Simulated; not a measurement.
## Co$_{8}$Si$_{15}$: density-of-states calculation (part 2 of 2)

Continued. System: Co$_{8}$Si$_{15}$ (23 atoms in the cell). Method: DFT PBE, scalar-relativistic, plane waves, PAW, no spin polarisation; cutoff 420 eV, 6×6×6 k-mesh, Gaussian smearing of 0.1 eV. The structure was built on a prototype by a generator; it need not be a known phase. It belongs to a series of runs on one base structure; here: 1 of 16 Si atoms taken out at random, relaxed.

Geometry of the input (Å; fractional positions):
```
5.3102  -0.0700  5.3082
5.3131  5.3113  -0.0729
-0.0697  5.3081  5.3079
Co 0.9993  0.9999  0.5018
Co 0.9981  0.4987  0.5039
Co 0.4999  0.0006  0.5021
Co 0.4998  0.4995  0.5017
Co 0.9987  0.0003  0.0012
Co 0.9957  0.4953  0.9972
Co 0.4998  0.9997  0.0014
Co 0.5005  0.4989  0.0009
Si 0.1277  0.1233  0.1297
Si 0.1232  0.6235  0.1267
Si 0.6249  0.1254  0.1302
Si 0.6233  0.6281  0.1296
Si 0.1279  0.1252  0.6272
Si 0.1278  0.6282  0.6251
Si 0.6269  0.1277  0.6285
Si 0.6243  0.6290  0.6269
Si 0.3730  0.3731  0.3757
Si 0.3732  0.8731  0.3752
Si 0.8723  0.3721  0.3747
Si 0.8728  0.8731  0.3757
Si 0.3731  0.3718  0.8742
Si 0.3732  0.8732  0.8752
Si 0.8723  0.8725  0.8744
```

**Output, continued**
```
  k-point 2: bands = ["-82.4545", "-82.4347", "-82.4338", "-82.4338", "-82.4312", "-82.4195", "-82.4189", "-82.4183", "-45.7814", "-45.7759", "-45.7736", "-45.7731", "-45.7702", "-45.7689", "-45.7595", "-45.7594", "-45.7589", "-45.7541", "-45.7523", "-45.7522", "-45.7519", "-45.7514", "-45.7346", "-45.7338", "-45.7335", "-45.7321", "-45.7317", "-45.7304", "-45.7256", "-45.7150", "-45.7145", "-45.7135", "-0.2679", "0.9606", "2.4001", "2.4316", "2.4453", "2.8189", "2.8303", "3.3096", "3.9261", "4.0625", "4.4692", "5.2422", "5.2730", "5.3392", "6.2527", "6.4614", "6.4656", "7.2419", "7.8212", "8.1185", "8.1986", "8.3503", "8.4389", "8.4566", "8.5322", "8.5850", "8.6488", "8.6941", "8.7010", "8.7532", "8.7809", "8.8039", "9.1885", "9.2763", "9.4505", "9.6587", "9.7151", "10.1259", "10.3449", "10.3669", "10.3684", "10.4118", "10.4503", "10.4535", "10.4814", "10.4862", "10.5216", "10.5241", "10.6249", "10.6608", "10.6695", "10.7076", "10.8061", "10.8386", "10.8533", "11.1335", "11.1722", "11.1787", "11.2386", "11.2662", "11.3359", "11.5698", "11.7357", "11.7944", "12.0761", "12.1797", "12.3073", "12.9078", "13.1286", "13.4432", "14.1226", "14.2492", "14.2861", "14.5059", "14.5757", "14.6666", "14.7215"]
  k-point 111: bands = ["-82.4545", "-82.4347", "-82.4338", "-82.4338", "-82.4312", "-82.4195", "-82.4189", "-82.4183", "-45.7813", "-45.7760", "-45.7737", "-45.7729", "-45.7702", "-45.7689", "-45.7597", "-45.7594", "-45.7588", "-45.7541", "-45.7523", "-45.7523", "-45.7519", "-45.7514", "-45.7345", "-45.7336", "-45.7333", "-45.7323", "-45.7317", "-45.7304", "-45.7256", "-45.7153", "-45.7143", "-45.7134", "0.1147", "0.4450", "2.3264", "2.4340", "2.4363", "2.6248", "2.6261", "3.2870", "4.5877", "4.5931", "4.6374", "4.6922", "4.6973", "5.9595", "6.5595", "6.9021", "7.3747", "7.3820", "7.4858", "7.4881", "7.7039", "8.3265", "8.4110", "8.4123", "8.5421", "8.5471", "8.6651", "8.6713", "8.6851", "8.6960", "8.7092", "8.7151", "8.8573", "8.8598", "9.6032", "9.6075", "9.6806", "9.9834", "10.3122", "10.3166", "10.3249", "10.3255", "10.3970", "10.4052", "10.4065", "10.4444", "10.4614", "10.4631", "10.5973", "10.5994", "10.6006", "10.6041", "10.8122", "10.8143", "11.2437", "11.2488", "11.2514", "11.3039", "11.5832", "11.5935", "11.5976", "11.6385", "11.6722", "11.6761", "11.7577", "12.0487", "12.0614", "12.5958", "13.5489", "13.5671", "14.1208", "14.1273", "14.3381", "14.3534", "14.3600", "14.4156", "14.4478"]
--- Löwdin populations: 23 sites ---
  site symbol       q [e]
     0     Co     16.7327
     1     Co     16.6809
     2     Co     16.7232
     3     Co     16.7330
     4     Co     16.6823
     5     Co     16.6660
     6     Co     16.7327
     7     Co     16.6817
     8     Si      4.0336
     9     Si      3.8240
    10     Si      4.0329
    11     Si      4.0336
    12     Si      4.0336
    13     Si      4.0338
    14     Si      3.9399
    15     Si      4.0335
    16     Si      3.9739
    17     Si      3.9461
    18     Si      3.9742
    19     Si      3.9743
    20     Si      3.9741
    21     Si      3.9744
    22     Si      3.9740
  spilling = 0.013326 (of n_electrons = 196.000000)
```

**File populations.tsv**
```
# site	symbol	l	j	q
# orbitals = lowdin
# n_electrons = 196.000000
# spilling = 0.013326
0	Co	0_3S	-	1.961376
0	Co	0_4S	-	0.584954
0	Co	1_3P	-	5.992110
0	Co	2_3D	-	8.194212
1	Co	0_3S	-	1.966113
1	Co	0_4S	-	0.577200
1	Co	1_3P	-	5.991482
1	Co	2_3D	-	8.146063
2	Co	0_3S	-	1.961550
2	Co	0_4S	-	0.586072
2	Co	1_3P	-	5.992434
2	Co	2_3D	-	8.183141
3	Co	0_3S	-	1.961333
3	Co	0_4S	-	0.584832
3	Co	1_3P	-	5.992098
3	Co	2_3D	-	8.194718
4	Co	0_3S	-	1.966013
4	Co	0_4S	-	0.578085
4	Co	1_3P	-	5.991458
4	Co	2_3D	-	8.146719
5	Co	0_3S	-	1.966760
5	Co	0_4S	-	0.568448
5	Co	1_3P	-	5.991819
5	Co	2_3D	-	8.138974
6	Co	0_3S	-	1.961388
6	Co	0_4S	-	0.585050
6	Co	1_3P	-	5.992107
6	Co	2_3D	-	8.194107
7	Co	0_3S	-	1.966067
7	Co	0_4S	-	0.577773
7	Co	1_3P	-	5.991477
7	Co	2_3D	-	8.146351
8	Si	0_3S	-	1.273930
8	Si	1_3P	-	2.759644
9	Si	0_3S	-	1.214431
9	Si	1_3P	-	2.609605
10	Si	0_3S	-	1.290085
10	Si	1_3P	-	2.742779
11	Si	0_3S	-	1.273451
11	Si	1_3P	-	2.760109
12	Si	0_3S	-	1.289913
12	Si	1_3P	-	2.743676
13	Si	0_3S	-	1.272542
13	Si	1_3P	-	2.761299
14	Si	0_3S	-	1.219451
14	Si	1_3P	-	2.720482
15	Si	0_3S	-	1.288626
15	Si	1_3P	-	2.744922
16	Si	0_3S	-	1.232990
16	Si	1_3P	-	2.740910
17	Si	0_3S	-	1.210530
17	Si	1_3P	-	2.735603
18	Si	0_3S	-	1.228859
18	Si	1_3P	-	2.745337
19	Si	0_3S	-	1.233265
19	Si	1_3P	-	2.741049
20	Si	0_3S	-	1.229359
20	Si	1_3P	-	2.744699
21	Si	0_3S	-	1.233762
21	Si	1_3P	-	2.740595
22	Si	0_3S	-	1.229523
22	Si	1_3P	-	2.744484
```

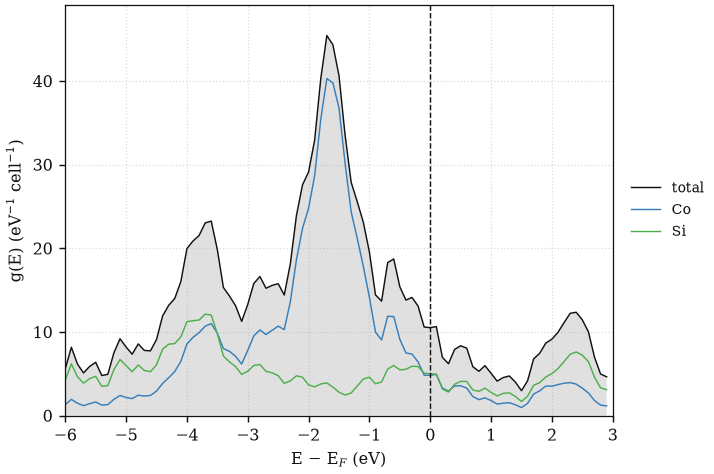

*Density of states (projected on Löwdin-orthogonalised atomic shells), with energies from the Fermi level.*

There are states at the Fermi level: a metal at this level of theory.

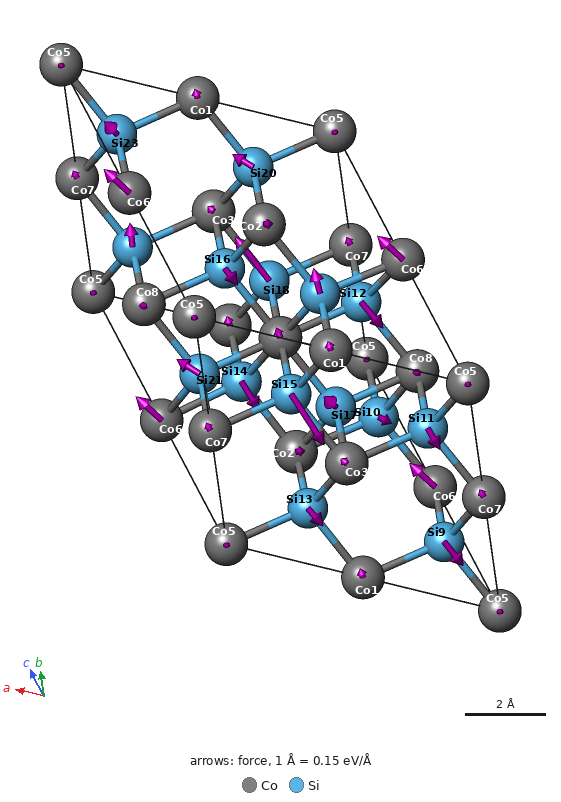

*Forces on the atoms as pink arrows (ball-and-stick view of the reduced cell, seen at an oblique angle; atoms are numbered from 1 in the order of the input).*

The largest act on Si15 (0.23 eV/Å); Si18 (0.22 eV/Å); Co6 (0.14 eV/Å); Si12, Si14 (0.13 eV/Å), among others. The geometry is not a stationary point of this energy.

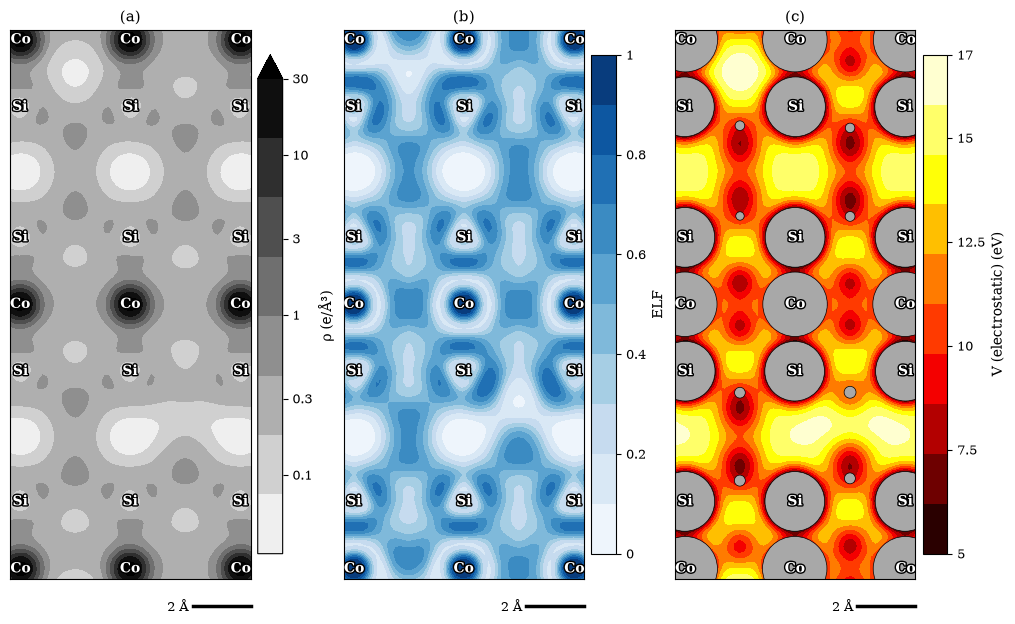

*(a) valence pseudo-density; (b) ELF; (c) electrostatic potential (local pseudopotential plus Hartree) felt by an electron on the (100) plane of the conventional cell. Grey discs, where drawn, cover atomic cores.*

Atoms in the plane: Co and Si. Co–Si (2.31 Å): ρ at the midpoint is about 0.5 e/Å³; the ELF peaks at about 0.75 between the atoms. Co–Si (2.32 Å): ρ at the midpoint is about 0.49 e/Å³; the ELF is about 0.50 at the midpoint. Away from the nuclei the density in this plane falls to 0.03 e/Å³ at its lowest. The strong features right at Co lie inside the PAW spheres (semicore, d or f shells) and say nothing about bonding. Outside the cores the potential energy rises away from the atoms and is highest about 2.2 Å from the nearest atoms; outside the discs it spans about 11 eV, and its zero is arbitrary. The fields are those of the smooth PAW valence density.

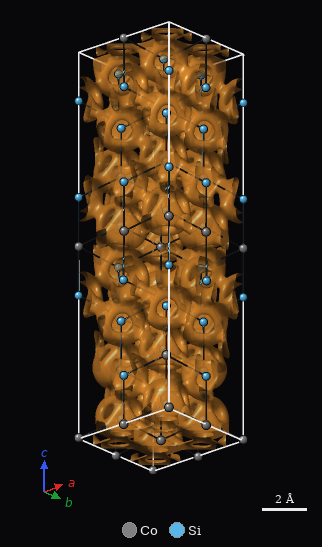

*Isosurface of the ELF at 0.6 (orange), seen at an oblique angle. Core shells and regions of very low density are left out. Sticks mark near contacts. The outline is the cell set on symmetry axes.*

Values along the shortest contacts: Co–Si (2.31 Å): the ELF peaks at about 0.75 between the atoms. Co–Si (2.35 Å): the ELF is about 0.55 at the midpoint.

**Summary**

```json
{"quantity": "outcome", "value": "converged"}
{"quantity": "space group (tolerance 0.01 Å)", "value": "Cm (8)"}
{"quantity": "electrons treated", "value": "196"}
{"quantity": "free energy", "value": "−50555.1831 eV"}
{"quantity": "Fermi energy", "value": "12.302 eV"}
{"quantity": "gap on the k-point mesh", "value": "none (metallic)"}
{"quantity": "pressure", "value": "−0.12 GPa"}
{"quantity": "largest force (length of the vector)", "value": "0.234 eV/Å"}
{"quantity": "wall time", "value": "2.6 min (CPU time 10 min)"}
{"quantity": "peak memory", "value": "2.9 GiB"}
```

**Remarks**

The run has no spin polarisation, so a magnetic state may lie lower.

Hardware: 4 threads of Intel Xeon Platinum 8375C (Ice Lake). The host was shared with other jobs. The program was a development build.
